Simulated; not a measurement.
# Geometry relaxation, with input and output: Sn

Sn (1 atom in the cell), computed with DFT, PBEsol, PAW with the program's default frozen-core files, scalar-relativistic, no spin polarisation.

The structure was built on a prototype by a generator; it need not be a known phase. Its volume is 0.83 times that of the source entry. It belongs to a series of runs on one base structure; here: sc relaxed under pressure, PAW files. Figures and captions count atoms from 1; the log counts them from 0 in places.

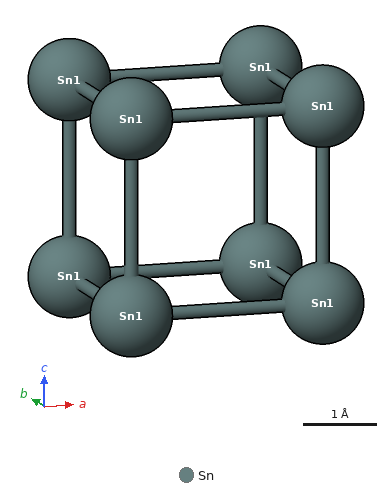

Fig. 1: The input geometry (ball-and-stick view of the cell of the calculation, seen slightly off an axis; atoms are numbered from 1 in the order of the input). An atom can appear more than once, as a periodic image. Near neighbours in the periodic cell (some may lie outside the picture): Sn has 6 Sn at 2.79 Å.

## Input file
```yaml
crystal:
  lattice:
    - [2.7899156966, 0.0, 0.0]
    - [0.0, 2.7899156966, 0.0]
    - [0.0, 0.0, 2.7899156966]
  atoms:
    - { symbol: Sn, position: [0.0, 0.0, 0.0] }
kpoints:
  mp_grid: { grid: [13, 13, 13] }
scf:
  occupations: { method: fermi_dirac, width: 0.05 }
hamiltonian:
  xc: pbesol
  pseudopotentials: { kind: paw }
output:
  forces: true
  stress: true
  eigenvalues: true
  write_density: true
  write_potential: true
  elf: true
  volumetric_format: npy
relax:
  f_tol: 0.005
  max_steps: 40
  cell: { p_target: 23.0, stress_tol: 0.03 }
```

Run as:
```bash
dft run input.yaml --threads 1 --pin off --max-ram 3584MiB --backend cpu --events-out ev --progress --plain --runs-dir out
```

## Output
```
Engine: dft, aarch64-unknown-linux-gnu
Pseudopotentials: kind: paw
Pseudopotential: Sn, paw, valence charge 14, recommended cutoff 420 eV (normal), Sn.paw
Functional definition: PBEsol
  exchange = pbesol_x
  correlation = pbesol_c
Crystal: 1 atoms, lattice volume = 21.716 Å³
Basis set: ecut = 420 eV, 437 PW (Γ), exchange–correlation on 40×40×40 points (8 copies of the dense FFT grid, shifted against one another)
Bands: 11, of which v1, the nominal top of the filled ones, is band 7 counted from 1 (6 counted from 0)
Symmetry: 48 space group operations
Space group: Pm-3m (ITA 221), of the structure as read, at distance tolerance 2.8e-5 Å
k-points: 84 of 2197
Non-local potential: Sn, projectors of the file, l = 0: 2, l = 1: 2, l = 2: 2, l = 3: 2
PAW form: soft (Blöchl's): semilocal exchange-correlation on the pseudo side does not see the compensation charge
PAW frozen core: Sn, regenerated for the run's functional, and the local potential with it (the file was generated under x = pbe(κ = 0.804, μ = 0.2195149727645171), c = pbe(β = 0.06672455060314922))
PAW one-centre angular grid: Sn, 590 points (default); XC on 64 Gauss nodes
Initial density: superposition of atomic densities (neutral atoms: chi_scale 0, normalization atom), corrected by the library's trained network
Initial wavefunctions: pseudopotential atomic-orbital guess
Functional: x = pbesol(κ = 0.804, μ = 0.12345679012345678), c = pbesol(β = 0.046)
SCF iter   1: F=—  HF=-5949.367078 eV  |F-HF|=—  |Δ(HF+E_count)|=         —  Δρ=3.65e-3  dr2=1.34e-3  ethr=1.77e-3  ⟨swp⟩=5.6  Hψ=5605  notcnv=0
preconditioner: auto → none  [metal: Δε(μ)=0.063 eV  Ē_g=24.668 eV  σ=0.050 eV  W_gap=0.31  n_scr=6 (ndim 8)  ℏωp=29.8 eV  f_vac=0.000  D(μ)=0.44/eV (n_scr^D=0)  sad-step TF]
SCF iter   2: F=—  HF=-5949.366158 eV  |F-HF|=—  |Δ(HF+E_count)|=   9.20e-4  Δρ=1.97e-3  dr2=3.88e-4  ethr=9.60e-6  ⟨swp⟩=1.7  Hψ=1733  notcnv=0
SCF iter   3: F=—  HF=-5949.366056 eV  |F-HF|=—  |Δ(HF+E_count)|=   1.03e-4  Δρ=2.38e-4  dr2=8.32e-6  ethr=2.77e-6  ⟨swp⟩=2.1  Hψ=1491  notcnv=0
SCF iter   4: F=—  HF=-5949.366048 eV  |F-HF|=—  |Δ(HF+E_count)|=   7.74e-6  Δρ=1.51e-4  dr2=3.02e-6  ethr=5.94e-8  ⟨swp⟩=2.0  Hψ=1497  notcnv=0
SCF iter   5: F=—  HF=-5949.366046 eV  |F-HF|=—  |Δ(HF+E_count)|=   1.35e-6  Δρ=6.09e-5  dr2=4.80e-7  ethr=2.15e-8  ⟨swp⟩=2.2  Hψ=1504  notcnv=0
SCF iter   6: F=-5949.366046 eV  HF=-5949.366046 eV  |F-HF|=2.15e-8  |Δ(HF+E_count)|=   2.52e-7  Δρ=1.23e-5  dr2=2.00e-8  ethr=7.14e-10  ⟨swp⟩=9.1  Hψ=6273  notcnv=0
SCF 1 converged in 6 iterations: F = -5949.366046 eV  dr2 = 2.00e-8
  greatest PAW one-centre occupation: 0.991 electrons in one spin orbital (limit 2), on the Sn atom at site 0 (counted from 0), in its partial waves of l = 2
relax step   1: F+E_penalty+E_count = -5949.36604616 eV  Δ(F+E_penalty+E_count) = +0.000e0 eV  max|allowed force component| = 0.000e0 eV/Å  Δτ_max = 0.0000 Å  P = +25.318 GPa  Ω = 21.716 Å³  (6 SCF iters, dr2 threshold 1.00e-7 eV, accepted)
Crystal: 1 atoms, lattice volume = 22.858 Å³
Basis set: ecut = 420 eV, 461 PW (Γ), exchange–correlation on 40×40×40 points (8 copies of the dense FFT grid, shifted against one another)
Initial density: handed on by an earlier stage of this run
Initial wavefunctions: those handed on with the density
iter 1 solved again at ethr=2.76e-6 eV; its pass at ethr=3.10e-3 eV (dr2=3.86e-4 eV) is discarded
SCF iter   1: F=—  HF=-5949.517965 eV  |F-HF|=—  |Δ(HF+E_count)|=         —  Δρ=1.57e-3  dr2=4.11e-4  ethr=2.76e-6  ⟨swp⟩=1.9  Hψ=8369  notcnv=0
preconditioner: auto → none  [metal: Δε(μ)=0.111 eV  Ē_g=24.413 eV  σ=0.050 eV  W_gap=0.42  n_scr=6 (ndim 8)  ℏωp=29.1 eV  f_vac=0.000  D(μ)=0.49/eV (n_scr^D=0)]
SCF iter   2: F=—  HF=-5949.517987 eV  |F-HF|=—  |Δ(HF+E_count)|=   2.24e-5  Δρ=7.76e-4  dr2=8.72e-5  ethr=2.76e-6  ⟨swp⟩=1.6  Hψ=1228  notcnv=0
SCF iter   3: F=—  HF=-5949.518013 eV  |F-HF|=—  |Δ(HF+E_count)|=   2.62e-5  Δρ=1.08e-4  dr2=2.39e-6  ethr=6.23e-7  ⟨swp⟩=1.0  Hψ=924  notcnv=0
SCF iter   4: F=-5949.518013 eV  HF=-5949.518013 eV  |F-HF|=8.79e-10  |Δ(HF+E_count)|=   5.14e-7  Δρ=1.12e-5  dr2=1.59e-8  ethr=7.14e-10  ⟨swp⟩=7.5  Hψ=6765  notcnv=0
SCF 2 converged in 4 iterations: F = -5949.518013 eV  dr2 = 1.59e-8
relax step   2: F+E_penalty+E_count = -5949.51801274 eV  Δ(F+E_penalty+E_count) = -1.520e-1 eV  max|allowed force component| = 0.000e0 eV/Å  Δτ_max = 0.0000 Å  P = +17.783 GPa  Ω = 22.858 Å³  energy of the carried Pulay correction = -5.214e-4 eV  (4 SCF iters, dr2 threshold 1.00e-7 eV, rejected (line search))
Crystal: 1 atoms, lattice volume = 22.055 Å³
iter 1 solved again at ethr=1.29e-6 eV; its pass at ethr=3.10e-3 eV (dr2=1.81e-4 eV) is discarded
SCF iter   1: F=—  HF=-5949.416823 eV  |F-HF|=—  |Δ(HF+E_count)|=         —  Δρ=1.09e-3  dr2=1.89e-4  ethr=1.29e-6  ⟨swp⟩=1.9  Hψ=8160  notcnv=0
preconditioner: auto → none  [metal: Δε(μ)=0.063 eV  Ē_g=24.600 eV  σ=0.050 eV  W_gap=0.30  n_scr=6 (ndim 8)  ℏωp=29.6 eV  f_vac=0.000  D(μ)=0.45/eV (n_scr^D=0)]
SCF iter   2: F=—  HF=-5949.416828 eV  |F-HF|=—  |Δ(HF+E_count)|=   5.27e-6  Δρ=5.37e-4  dr2=3.94e-5  ethr=1.29e-6  ⟨swp⟩=1.4  Hψ=1098  notcnv=0
SCF iter   3: F=—  HF=-5949.416839 eV  |F-HF|=—  |Δ(HF+E_count)|=   1.11e-5  Δρ=7.15e-5  dr2=9.78e-7  ethr=2.81e-7  ⟨swp⟩=1.0  Hψ=924  notcnv=0
SCF iter   4: F=—  HF=-5949.416841 eV  |F-HF|=—  |Δ(HF+E_count)|=   1.58e-6  Δρ=7.98e-6  dr2=7.52e-9  ethr=6.99e-9  ⟨swp⟩=2.0  Hψ=1504  notcnv=0
SCF iter   5: F=—  HF=-5949.416841 eV  |F-HF|=—  |Δ(HF+E_count)|=  3.83e-10  Δρ=1.07e-6  dr2=2.13e-10  ethr=5.37e-11  ⟨swp⟩=2.7  Hψ=1526  notcnv=0
SCF iter   6: F=-5949.416841 eV  HF=-5949.416841 eV  |F-HF|=0.00e0  |Δ(HF+E_count)|=  1.00e-10  Δρ=7.44e-8  dr2=6.62e-13  ethr=1.00e-12  ⟨swp⟩=4.0  Hψ=4083  notcnv=0
SCF 3 converged in 6 iterations: F = -5949.416841 eV  dr2 = 6.62e-13
relax step   3: F+E_penalty+E_count = -5949.41684063 eV  Δ(F+E_penalty+E_count) = -5.079e-2 eV  max|allowed force component| = 0.000e0 eV/Å  Δτ_max = 0.0000 Å  P = +22.876 GPa  Ω = 22.055 Å³  energy of the carried Pulay correction = -1.576e-4 eV  (6 SCF iters, accepted)
Crystal: 1 atoms, lattice volume = 22.037 Å³
iter 1 solved again at ethr=4.66e-10 eV; its pass at ethr=3.10e-3 eV (dr2=6.52e-8 eV) is discarded
SCF iter   1: F=—  HF=-5949.414340 eV  |F-HF|=—  |Δ(HF+E_count)|=         —  Δρ=2.48e-5  dr2=9.78e-8  ethr=4.66e-10  ⟨swp⟩=3.0  Hψ=7790  notcnv=0
preconditioner: auto → none  [metal: Δε(μ)=0.062 eV  Ē_g=24.617 eV  σ=0.050 eV  W_gap=0.30  n_scr=6 (ndim 8)  ℏωp=29.6 eV  f_vac=0.000  D(μ)=0.45/eV (n_scr^D=0)]
SCF iter   2: F=-5949.414342 eV  HF=-5949.414342 eV  |F-HF|=4.59e-9  |Δ(HF+E_count)|=   2.01e-6  Δρ=1.21e-5  dr2=2.02e-8  ethr=2.76e-10  ⟨swp⟩=5.4  Hψ=4965  notcnv=0
SCF 4 converged in 2 iterations: F = -5949.414342 eV  dr2 = 2.02e-8
relax step   4: F+E_penalty+E_count = -5949.41434199 eV  Δ(F+E_penalty+E_count) = +2.499e-3 eV  max|allowed force component| = 0.000e0 eV/Å  Δτ_max = 0.0000 Å  P = +22.997 GPa  Ω = 22.037 Å³  energy of the carried Pulay correction = -1.495e-4 eV  (2 SCF iters, dr2 threshold 3.86e-8 eV, accepted)
Initial wavefunctions: pseudopotential atomic-orbital guess (no wavefunctions were taken with the density)
iter 1 solved again at ethr=1.02e-7 eV; its pass at ethr=3.10e-3 eV (dr2=1.42e-5 eV) is discarded
SCF iter   1: F=—  HF=-5949.414494 eV  |F-HF|=—  |Δ(HF+E_count)|=         —  Δρ=1.95e-5  dr2=2.97e-8  ethr=1.02e-7  ⟨swp⟩=2.8  Hψ=7698  notcnv=0
SCF iter   2: F=—  HF=-5949.414495 eV  |F-HF|=—  |Δ(HF+E_count)|=   8.45e-7  Δρ=9.21e-6  dr2=6.43e-9  ethr=2.12e-10  ⟨swp⟩=2.1  Hψ=1467  notcnv=0
SCF iter   3: F=—  HF=-5949.414495 eV  |F-HF|=—  |Δ(HF+E_count)|=   8.46e-9  Δρ=1.86e-6  dr2=2.55e-10  ethr=4.59e-11  ⟨swp⟩=2.0  Hψ=1084  notcnv=0
SCF iter   4: F=—  HF=-5949.414495 eV  |F-HF|=—  |Δ(HF+E_count)|=  3.24e-10  Δρ=2.91e-7  dr2=8.63e-12  ethr=1.82e-12  ⟨swp⟩=2.0  Hψ=1507  notcnv=0
SCF iter   5: F=-5949.414495 eV  HF=-5949.414495 eV  |F-HF|=0.00e0  |Δ(HF+E_count)|=  3.64e-12  Δρ=1.89e-8  dr2=9.82e-14  ethr=1.00e-12  ⟨swp⟩=5.5  Hψ=3543  notcnv=0
SCF 5 converged in 5 iterations: F = -5949.414495 eV  dr2 = 9.82e-14
relax step   5: F+E_penalty+E_count = -5949.41449459 eV  Δ(F+E_penalty+E_count) = -1.526e-4 eV  max|allowed force component| = 0.000e0 eV/Å  Δτ_max = 0.0000 Å  P = +22.997 GPa  Ω = 22.037 Å³  stress off target by 3.43e-3 GPa  SCF on the basis re-selected at this cell (its energy is not comparable with the rows above)  (5 SCF iters)
```

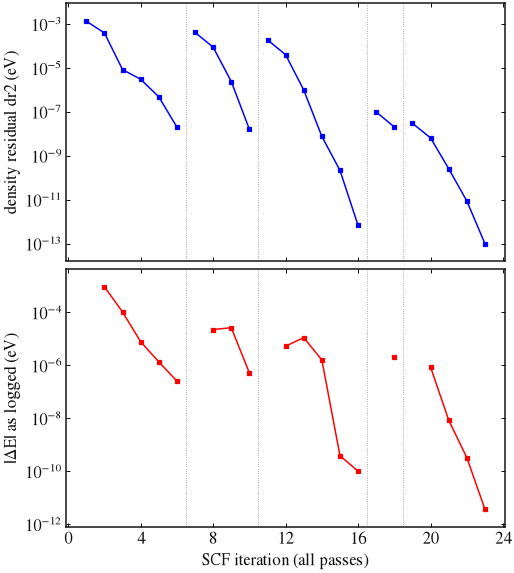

Fig. 2: Convergence of the self-consistent field: density residual dr2 and size of the energy change against the SCF iteration. The dotted lines part the SCF passes of the relaxation: geometry steps, rejected trials and re-solves on a re-selected basis. The 5 passes take 2 to 6 iterations each, 23 in all.

```
basis re-selected at this cell: Δ(F+E_penalty+E_count) = -1.526e-4 eV, ΔP = -0.001 GPa vs the last step (what re-selecting the basis moved, of the pressure what is left beyond the Pulay correction that the steps carried, after the strain that the cell walked since its last selection, with what the two solves' SCF thresholds leave and, on support functions, any second-order correction that the steps lacked; it is no measure of the basis error at this ecutwfc). This SCF's stress stands 3.43e-3 GPa from its target on what of the cell is left free (relax.cell.stress_tol is 3.00e-2 GPa) and its largest allowed force component is 0.00e0 eV/Å (relax.f_tol is 5.00e-3 eV/Å): within both
SCF converged after 5 iterations
Free energy (F): -5949.414495 eV
Harris-Foulkes:  -5949.414495 eV  (|F-HF|=0.00e0)
Internal energy: -5949.410745 eV  (E = F + TS)
E sigma→0 (E₀):  -5949.412620 eV
Entropy (-TS):   -0.003749 eV (-3.749 meV/atom)
Fermi energy:    14.079127 eV
--- Per-component energies (eV) ---
  E_band       = -40.703161
  E_kinetic    = 191.640640
  E_local      = -725.313571  (includes V_loc(G=0)·N_el)
  E_nonlocal   = -30.054340
  E_hartree    = 489.202727
  E_xc         = -381.321403
  E_vxc        = -99.710619  (∫ρ·V_xc dr)
  E_paw        = -4065.731199  (= ΣΔE_a)
  E_vpaw       = -355.670714  (= ΣTr[D̂ρ^β])
  E_aug_tail   = -0.000000  (compensation charges beyond the density's cutoff)
  E_ewald      = -1428.118438
  E_core_change = 0.284840  (= ΣΔE_core)
  E_smearing   = -0.003749  (= −TS)
  E_closure    = 0.000000  (closes the sum)
  Σ components = -5949.414495   (vs F -5949.414495, Δ=0.00e0)
--- Forces (eV/Å), atoms counted from 1 ---
  atom   1  Sn    -0.00000000     0.00000000     0.00000000
  max |Σ_I F_I| component: 5.34e-32 eV/Å
--- Stress (GPa, compression-positive) ---
       22.996565       0.000000       0.000000
        0.000000      22.996565      -0.000000
        0.000000      -0.000000      22.996565
  P = ⅓ Tr σ = 22.9966 GPa (229.966 kbar)
--- Band table (eV; the first three rows and the last of 84) ---
  k-point 0: bands = ["-8.1349", "-8.1349", "-7.2967", "-7.2967", "-7.2967", "1.0497", "20.3397", "20.3397", "20.3397", "23.8677", "23.8677"]
  k-point 1: bands = ["-8.1321", "-8.0998", "-7.3099", "-7.3099", "-7.2956", "1.1692", "18.8398", "20.4778", "20.4778", "23.9336", "24.7731"]
  k-point 2: bands = ["-8.1243", "-8.0026", "-7.3462", "-7.3462", "-7.2926", "1.5301", "16.3944", "20.8855", "20.8855", "24.1326", "25.3293"]
  k-point 83: bands = ["-7.7973", "-7.7957", "-7.7957", "-7.0535", "-7.0535", "13.0942", "14.1227", "14.1227", "16.5477", "19.5919", "20.2835"]
--- Relaxed structure (4 steps of the walk, 3 accepted, 1 SCFs on fresh bases) ---
  F+E_penalty+E_count = -5949.41449459 eV   max|allowed force component| = 0.000e0 eV/Å   (the final SCF, on the basis selected at the relaxed cell)
  cell:  # Å, volume = 22.0372 Å³
    - [2.8036159460256465, 7.703719777548943e-34, 1.5407439555097887e-33]
    - [7.703719777548943e-34, 2.8036159460256465, 0.0]
    - [1.5407439555097887e-33, 0.0, 2.8036159460256465]
  atoms:
    - { symbol: Sn, position: [0.0, 0.0, 0.0] }
```

## File v_z.tsv
```
# z_ang	v_es[eV]	v_tot[eV]
# format = dft-planar-average/11
# xc	pbesol
# density_cutoff_ev	1680
# datasets	Sn=:simpson_from_first_knot:soft:shift=-491537
# lattice	2.803615946	0.000000000	0.000000000
# lattice	0.000000000	2.803615946	0.000000000
# lattice	0.000000000	0.000000000	2.803615946
# sites	1
# site	50	0.000000000	0.000000000	0.000000000
0.000000	1.034952e1	-5.603620e0
0.140181	9.896041e0	-5.748879e0
0.280362	8.796798e0	-5.994012e0
0.420542	7.707972e0	-5.860475e0
0.560723	7.350507e0	-4.863049e0
0.700904	8.147869e0	-2.801628e0
0.841085	9.950697e0	-3.718467e-3
0.981266	1.204682e1	2.763624e0
1.121446	1.361889e1	4.756437e0
1.261627	1.443459e1	5.791382e0
1.401808	1.468846e1	6.105519e0
1.541989	1.443459e1	5.791382e0
1.682170	1.361889e1	4.756437e0
1.822350	1.204682e1	2.763624e0
1.962531	9.950697e0	-3.718467e-3
2.102712	8.147869e0	-2.801628e0
2.242893	7.350507e0	-4.863049e0
2.383074	7.707972e0	-5.860475e0
2.523254	8.796798e0	-5.994012e0
2.663435	9.896041e0	-5.748879e0
```

## Trajectory as extended XYZ (Å, eV, eV/Å), 5 frames, from step=1 to step=5
```
1
Lattice="2.7899 0.0000 0.0000 0.0000 2.7899 0.0000 0.0000 0.0000 2.7899" Properties=species:S:1:pos:R:3:forces:R:3 step=1 energy=-5949.36605 pressure_GPa=25.32
Sn    0.0000    0.0000    0.0000    0.0000   0.0000   0.0000
1
Lattice="2.8380 0.0000 0.0000 0.0000 2.8380 0.0000 0.0000 0.0000 2.8380" Properties=species:S:1:pos:R:3:forces:R:3 step=2 energy=-5949.51801 pressure_GPa=17.78 accepted=F
Sn    0.0000    0.0000    0.0000    0.0000   0.0000   0.0000
1
Lattice="2.8044 0.0000 0.0000 0.0000 2.8044 0.0000 0.0000 0.0000 2.8044" Properties=species:S:1:pos:R:3:forces:R:3 step=3 energy=-5949.41684 pressure_GPa=22.88
Sn    0.0000    0.0000    0.0000    0.0000   0.0000   0.0000
1
Lattice="2.8036 0.0000 0.0000 0.0000 2.8036 0.0000 0.0000 0.0000 2.8036" Properties=species:S:1:pos:R:3:forces:R:3 step=4 energy=-5949.41434 pressure_GPa=23.00
Sn    0.0000    0.0000    0.0000    0.0000   0.0000   0.0000
1
Lattice="2.8036 0.0000 0.0000 0.0000 2.8036 0.0000 0.0000 0.0000 2.8036" Properties=species:S:1:pos:R:3:forces:R:3 step=5 energy=-5949.41449 pressure_GPa=23.00
Sn    0.0000    0.0000    0.0000    0.0000   0.0000   0.0000
```

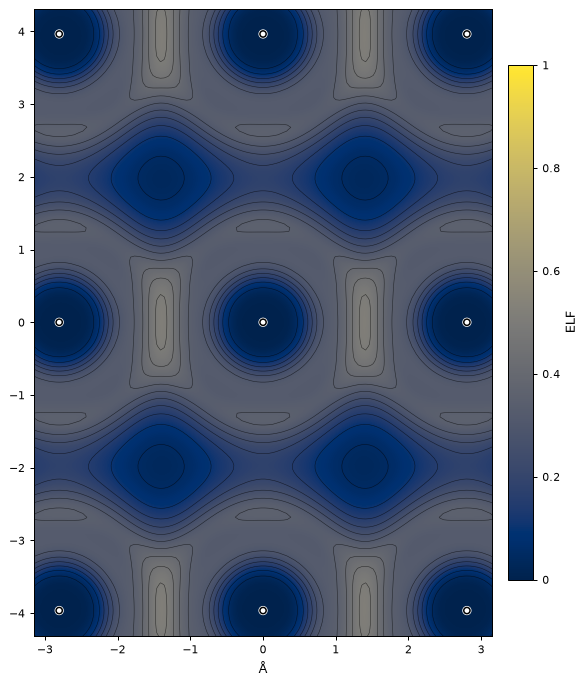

Fig. 3: Electron localisation function on the (011) plane of the conventional cell. Circles mark the nuclei in the plane (Sn). The section cuts through Sn sites. Sn–Sn (2.80 Å): the ELF is about 0.50 at the midpoint, which marks metallic bonding. The fields are those of the smooth PAW valence density.

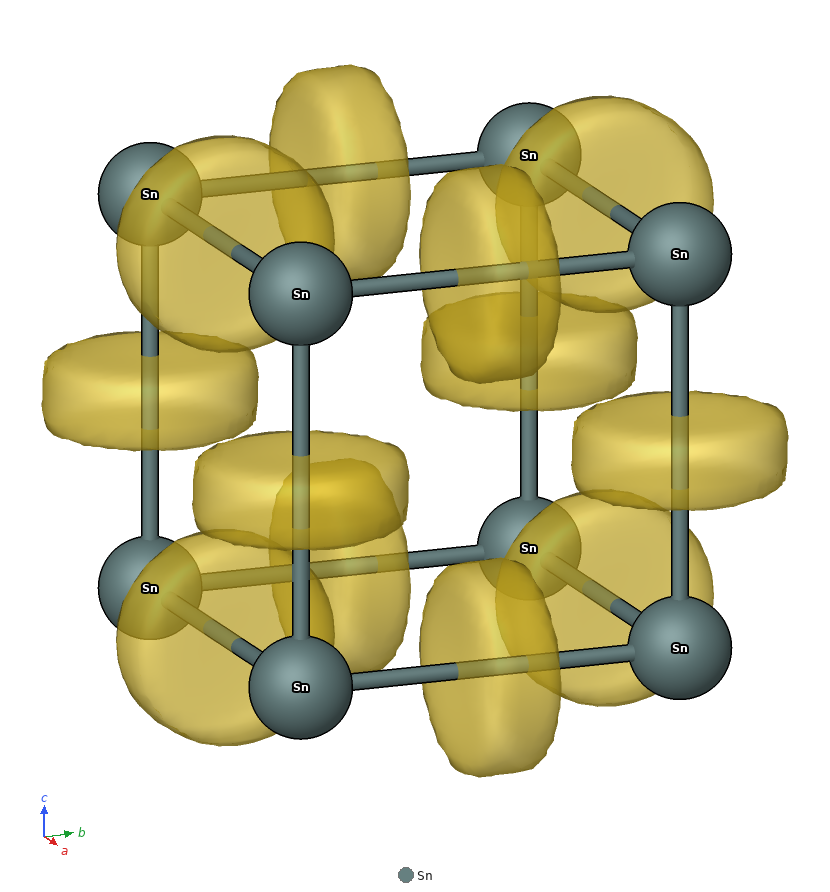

Fig. 4: Isosurface of the ELF at 0.4 (yellow), seen slightly off an axis. Only the valence region is drawn (cores and ρ < 0.01 e/Å³ removed). Sticks mark near contacts. The outline is the cell set on symmetry axes. The ELF exceeds this value in three regions between bonded Sn–Sn atoms (shared pairs), counted in one cell of 1 atoms.

## Results in brief

| quantity | value |
| --- | --- |
| outcome | converged |
| space group (tolerance 0.01 Å) | Pm-3m (221) |
| electrons treated | 14 |
| free energy | −5949.4145 eV |
| Fermi energy | 14.079 eV |
| pressure | 23.00 GPa |
| final volume | 22.04 Å³ |
| largest force (length of the vector) at the end | under 0.001 eV/Å |
| final cell | a = 2.804 Å, b = 2.804 Å, c = 2.804 Å, α = 90.00°, β = 90.00°, γ = 90.00° |
| hardware | 1 thread of Arm Neoverse V2, 112 GiB of memory available, shared host |
| wall time | 6.3 s |
| peak memory | 0.27 GiB |

## Notes

The cell was relaxed to the target pressure of the input; what is minimised is then the enthalpy E + pV.
